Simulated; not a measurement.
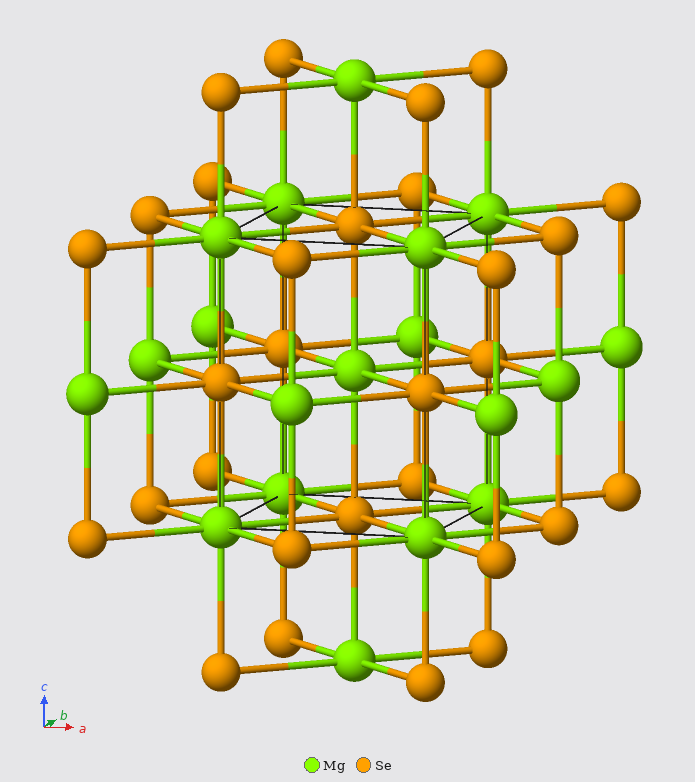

This ball-and-stick model is shown slightly off an axis. The box is the conventional unit cell; atoms on or close to its faces, edges and corners are drawn wherever they repeat. The first bonded neighbours in the surrounding cells are also shown.

MgSe, space group I4/mmm (No. 139), a = 3.870 Å, b = 3.870 Å, c = 5.321 Å, α = 90.00°, β = 90.00°, γ = 90.00°. The structure comes from a structure type filled with these elements by a generator (whether the compound takes this form wasn't checked). The cell was then strained or its atoms displaced on purpose. It was run through an electronic-structure code as a DFT input.

This one geometry was computed with an electronic-structure code (DFT, plane waves, PAW) at three levels of theory: PBE, HSE06 and r2SCAN. It was relaxed with r2SCAN and then strained.

### How does the band gap change with the level of theory?

PBE: a gap of 1.72 eV, indirect; r2SCAN: a gap of 2.39 eV, indirect; HSE06: a gap of 2.57 eV, indirect.

### Collect the results in a table.

| level | cutoff (eV) | k-mesh of the run's cell | gap (eV) | pressure (GPa) |
| --- | --- | --- | --- | --- |
| PBE | 420 | 8×8×8 | 1.72 | 3.3 |
| HSE06 | 420 | 6×6×6 | 2.57 | 1.8 |
| r2SCAN | 500 | 8×8×8 | 2.39 | 2.1 |

Gaps are taken on the k-mesh, the band path or extra points of each run.

Wall times with 2 atoms in the input: PBE single point, 1.8 s; r2SCAN single point, 3.4 s; HSE06 single point, 47 s. They ran on 4 threads (processor not recorded). Launch command: `dft run input.yaml --threads 4 --pin off --max-ram 3686MiB --backend cpu --events-out ev --progress --plain --runs-dir out`. The times give a sense of scale, and aren't a controlled comparison. The program was a development build.
